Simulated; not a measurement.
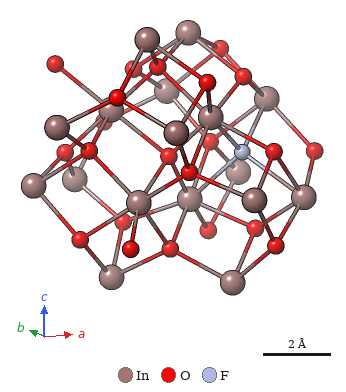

This is the input geometry for a relaxation of a defect cell of composition In32O48F. A ball-and-stick model of the atoms within 5.0 Å of the atom that moves most (axes of the cell of the calculation (origin shifted)), seen slightly off an axis.

Computed with DFT, PBEsol, PAW, plane waves.

(plane-wave cutoff 420 eV; k-point mesh 1 × 1 × 1; mesh shifted by (0.25, 0.25, 0.25); collinear spin; atoms relaxed in a fixed cell; force threshold 0.03 eV/Å; at most 80 steps)

```xyz
81
Lattice="10.1614 0.0000 0.0000 0.0000 10.1614 0.0000 0.0000 0.0000 10.1614" Properties=species:S:1:pos:R:3 pbc="T T T"
In    2.5267    2.5214    2.5509
In    4.7400   10.1340    2.5238
In    0.3709   10.1430    7.5981
In    2.5037    4.7629    0.0123
In    7.6555    0.3217   10.1473
In   10.1554    2.5292    4.7352
In    0.0019    7.6763    0.3618
In    0.3517    5.1046    2.5045
In    2.5724    0.3504    5.0785
In    5.0485    2.5544    0.3288
In    5.4320    5.0843    2.5408
In    7.6386    5.4212   10.1419
In    2.5469    9.8174    0.0161
In    5.0731    2.5566    5.4378
In    5.4396    0.0095    7.6456
In    9.8121    0.0239    2.5258
In    7.6454    2.5201    2.5342
In    7.6067    4.7164    5.0612
In    2.5049    5.4178    5.1051
In   10.1604    7.6274    5.4584
In    0.0113    2.5385    9.7859
In    2.5441    7.6126    2.5144
In    5.0980    7.6020    4.7402
In    2.5165    2.5533    7.6465
In    4.7346    5.1296    7.6166
In    7.6178    7.5986    7.6482
In    2.5440    7.6444    7.6197
In    7.6274    7.5908    2.5419
In    7.6284    2.5717    7.6165
In    9.8452    5.0820    7.6236
In    7.6254    9.8078    5.0926
In    5.0612    7.6312    9.8134
O     3.9489    1.5275    3.8712
O     6.1642    3.4783    3.8506
O     1.1249    1.5419    6.2877
O     3.8769    3.9871    1.5748
O     3.8577    6.1707    3.5094
O     6.2672    1.1012    1.5477
O     1.6022    3.9224    3.9655
O     3.4987    3.8535    6.2005
O     1.6058    6.2806    1.0903
O     1.1473    3.5208    1.2292
O     1.1511    1.1000    3.5022
O     3.4960    1.1732    1.1154
O     6.2028    6.6578    1.1460
O     3.9597    8.6300    1.2034
O     8.5822    8.9750    1.1183
O     6.6683    3.9145    1.1104
O     8.9730    1.0888    8.5858
O     6.6583    1.1831    6.1983
O     8.5819    1.2188    3.9982
O     3.8648    1.1407    6.6398
O     9.0812    3.5312    6.3185
O     9.0565    1.5522    1.2297
O     8.9798    3.9523    3.5008
O     8.9948    6.1958    1.5624
O     1.1172    8.5913    8.9649
O     1.2130    6.2005    6.6544
O     1.1758    3.9376    8.6062
O     1.1022    6.6395    3.8893
O     6.3165    9.0384    3.5040
O     1.1935    9.0158    1.5894
O     3.4916    8.9462    3.9546
O     1.6062    8.9777    6.1785
O     3.4892    6.2669    9.0646
O     3.9435    3.5197    8.9599
O     6.1069    1.5579    8.9914
O     1.5844    1.2192    9.0122
O     9.0454    6.6621    8.9837
O     8.9278    9.0423    6.6689
O     6.6835    8.9729    9.0356
O     6.1859    8.5944    6.2835
O     4.0051    6.6323    6.2537
O     9.0231    8.6277    3.8830
O     6.2533    6.1916    8.6125
O     6.2972    3.9328    6.6482
O     3.8712    9.0461    8.5747
O     8.6122    6.2503    6.1896
O     6.6660    6.2298    3.9533
O     8.5677    3.8623    9.0255
F     6.2138    6.1808    6.3126
```

### Where does the relaxation end?

The energy falls by 1.410 eV per cell of the calculation in 4 geometry steps. Largest force component: 2.3 eV/Å at the start, 0.0091 eV/Å at the end. The atom that moves furthest is O73 (0.26 Å along [−2 1 0]). By element the largest moves are O 0.26 Å, F 0.24 Å, In 0.11 Å. The lattice vectors keep their values. Near-neighbour distances that change, for instance: In25–O73 2.156 → 2.329 Å, In23–F81 2.395 → 2.236 Å, In27–O73 2.242 → 2.093 Å, In18–F81 2.377 → 2.236 Å. Bond angles that change, for instance: In23–O73–In25 126.9° → 113.6°, In19–O73–In27 96.9° → 105.6°, In18–F81–In23 107.0° → 114.9°.

History of the run:

```csv
step,"E − E(0), meV/atom","largest force component, eV/Å"
0,0.00,2.3123
1,-14.30,0.4344
2,-17.16,0.1167
3,-17.39,0.0316
4,-17.40,0.0091
```

After the run, drawn alike:

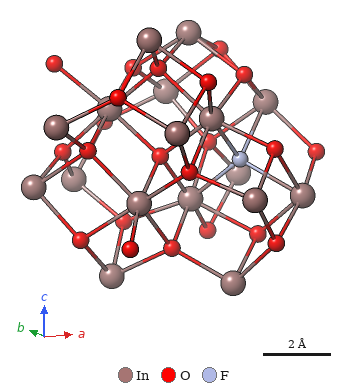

Time and hardware: the PBEsol relaxation behind this (81 atoms in its input) took 7.7 s (wall time) on one NVIDIA GB200 GPU, with 8 threads of Arm Neoverse V2. The command was `dft run in.yaml --threads 8 --pin off --max-ram 118750MiB --runs-dir r --events-out ev --progress --plain --backend cuda --devices 0, --max-vram 170GiB`. The host was shared with other jobs. The program was a development build.
